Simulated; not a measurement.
Given this structure:

```
Pr N
1.0
     5.15000    0.00000    0.00000
     0.00000    5.15000    0.00000
     0.00000    0.00000    5.15000
Pr N
4 4
Direct
  0.50000 0.00000 0.00000
  0.50000 0.50000 0.50000
  0.00000 0.00000 0.50000
  0.00000 0.50000 0.00000
  0.00000 0.00000 0.00000
  0.00000 0.50000 0.50000
  0.50000 0.00000 0.50000
  0.50000 0.50000 0.00000
```

Question: Interpret the file: composition, symmetry and coordination.

Answer: Chemical formula PrN. The space group is Fm-3m (No. 225); the lattice is face-centred cubic. Prototype: rock salt (NaCl type). Atoms per cell: 8 (4 Pr, 4 N). The polyhedra are PrN6 octahedra; they share corners and edges. Pr is coordinated by six N in an octahedral arrangement at 2.58 Å. Each N atom is coordinated by six Pr in an octahedral arrangement at 2.58 Å. The bonds build a three-dimensional framework.

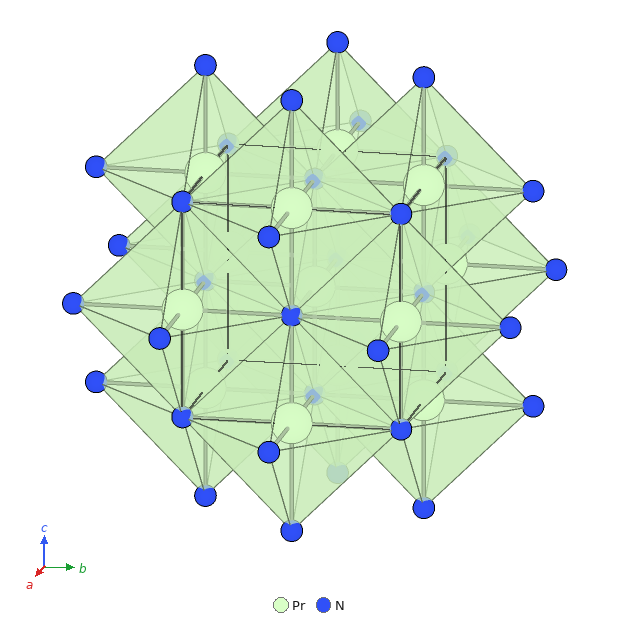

A polyhedral rendering, viewed slightly off an axis. The wireframe shows the conventional unit cell. A few atoms beyond the faces are included.

Origin of the cell: a structure type known for this compound. Earlier steps of the study, as a rule a relaxation of our own, may have changed the cell and positions, so they can lie some per cent off the listed ones. An electronic-structure calculation with the program was run on it.

At this level of theory the run's own cell isn't at rest (stretched, at -5 GPa), so its distances can differ from those at equilibrium, the more so the softer the solid.

The LDA+U single point behind this (2 atoms in its input) took 2 s of wall time on 4 threads of Arm Neoverse V1, with a peak memory of 0.34 GiB. Launch command: `dft run input.yaml --threads 4 --pin off --max-ram 9216MiB --backend cpu --events-out ev --progress --plain --runs-dir out`. The host was shared, so the time is rough. The program was a development build.
